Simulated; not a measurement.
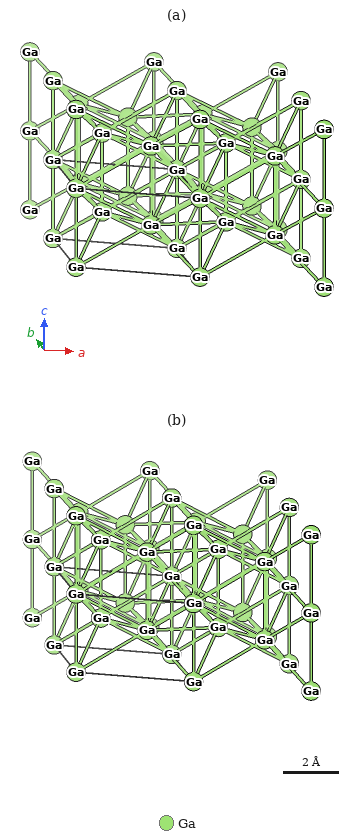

The structure of crystalline Ga (a generated structure, set up in P6/mmm) before (top) and after (bottom) a relaxation, at one scale.

The picture is a ball-and-stick view of the cell of the calculation, repeated 2 × 2 × 2 with one cell outlined, seen slightly off an axis.

Phase: omega (AlB2-type).

Theory: DFT, LDA (PW92), plane waves (420 eV) with PAW, scalar-relativistic. Settings: plane-wave cutoff 420 eV; k-point mesh 8 × 8 × 11; occupations fermi dirac; smearing width 0.1 eV; no spin polarisation; cell and atoms relaxed; force threshold 0.01 eV/Å; at most 60 steps.

Summarise the run.

Answer. Over 6 accepted moves (7 points after the start) the energy falls by 44.8 meV per atom. All forces vanish by symmetry, so only the cell relaxes. The pressure goes from −5.57 to 0.00 GPa. At 1 point the geometry stayed and the basis and grid were re-selected for the new cell (energy shift of 0.4 meV per atom at most each time). No atom moves by more than 0.005 Å relative to the cell. The drawn cell changes as follows: a = b 4.802 → 4.552 Å (−5.2 %), c 2.944 → 2.918 Å (−0.9 %); the volume changes by −10.9 %. Among the contacts that change: Ga–Ga 2.772 → 2.628 Å, Ga–Ga 3.139 → 3.006 Å, Ga–Ga 2.944 → 2.918 Å. The space group stays P6/mmm (No. 191). The program noted that a PAW file was made for another functional than the run's. The run took 18 s on 2 threads of Arm Neoverse V1, on a shared host, peak memory 0.36 GiB.
